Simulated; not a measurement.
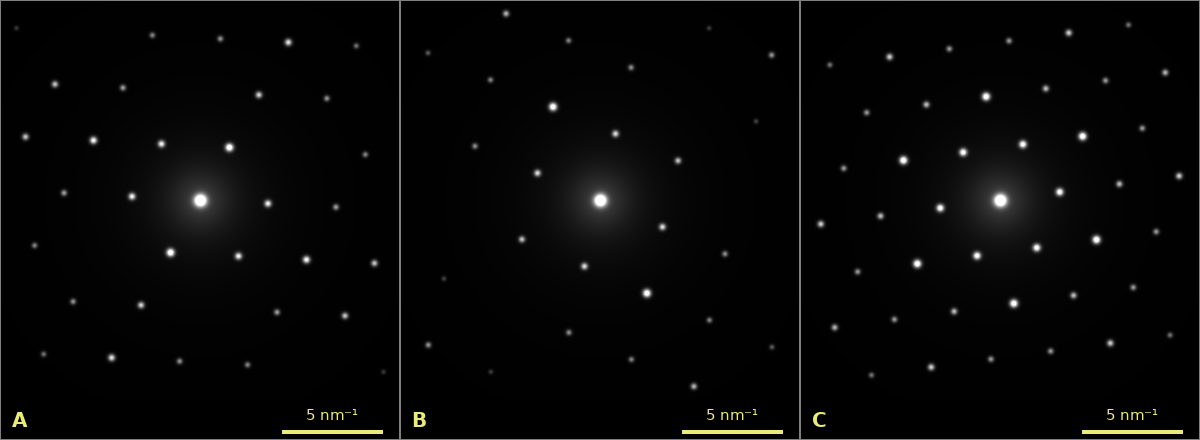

Simulated selected-area electron diffraction patterns (120 kV, kinematic approximation, thin crystal, B = 0.5 Å² for all atoms).

All three come from GaP, space group P6_3mc (No. 186), a = 3.83 Å, c = 6.32 Å (hexagonal axes). Structure: coordinates from a relaxation with DFT PBEsol, scalar-relativistic, plane waves, PAW; the starting structure was generated, so it need not be a known form of this composition.

| atom | site | symmetry | x | y | z |
| --- | --- | --- | --- | --- | --- |
| Ga | 2b | 3m. | 0.3333 | 0.6667 | 0.0006 |
| P | 2b | 3m. | 0.3333 | 0.6667 | 0.3744 |

> Assign the zone axes [001], [101], [211] to A, B and C.

A is [101]: centred rectangular net of 0 1 0 at d = 3.32 Å and 1 0 -1 at d = 2.94 Å, at 63.7°. B is [211]: centred rectangular net of 0 1 -1 at d = 2.94 Å and -1 1 1 at d = 2.94 Å, at 79.9°. C is [001]: hexagonal net of 1 -1 0 at d = 3.32 Å and 1 0 0 at d = 3.32 Å, at 60.0°.

Cost: a run of the PBEsol cell relaxation behind this (4 atoms in its input) took 21 s on one thread of Intel Xeon Platinum 8488C (Sapphire Rapids), with a peak memory of 0.4 GiB. The host was shared with other jobs. The program was a development build.
